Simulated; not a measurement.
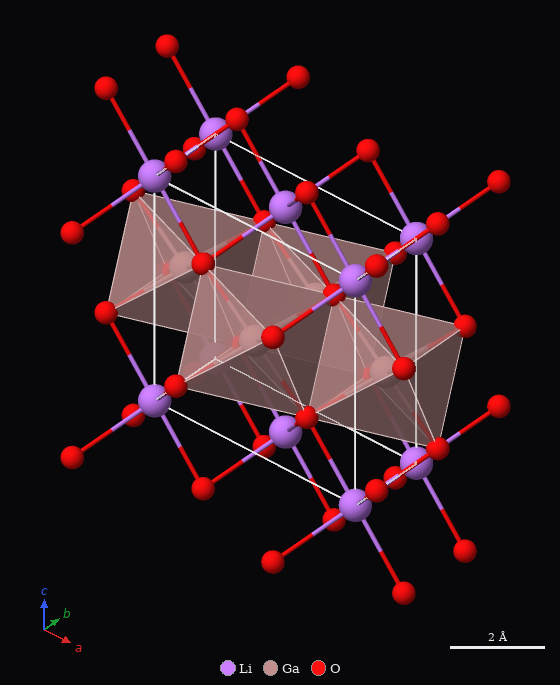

This polyhedral model is shown from a general direction. One conventional unit cell is framed, with atoms on its boundary repeated. A few atoms beyond the faces are included.

LiGaO$_{2}$, space group C2/m (No. 12), a = 5.04 Å, b = 3.05 Å, c = 5.09 Å, α = 90.00°, β = 109.27°, γ = 90.00°.

The numbers come from an electronic-structure code, DFT, PBE, plane waves, PAW, using E_cut = 420 eV, k-points about 0.25 Å⁻¹ apart, Fermi-Dirac smearing of 0.02 eV, no spin polarisation.

What does the calculation say: metal or gapped?

Answer. An insulator at this level, with a gap of 3.56 eV, indirect; the smallest direct gap is 3.71 eV.

Would the cell expand or shrink if it could?

Answer. The computed pressure is 0.0 GPa, close to zero. The stress isn't hydrostatic: its largest component is 7.2 GPa in size.

The structure was taken from a structure type filled with these elements by a generator (whether the compound takes this form wasn't checked). The cell was then strained or its atoms displaced on purpose. A calculation with the program used it as input.

The PBE single point behind this (4 atoms in its input) took 3.8 s of wall time on 4 threads of Arm Neoverse V1. Launch command: `dft run input.yaml --threads 4 --pin off --max-ram 3686MiB --backend cpu --events-out ev --progress --plain --runs-dir out`. The host was shared, so the time is rough. The program was a development build.
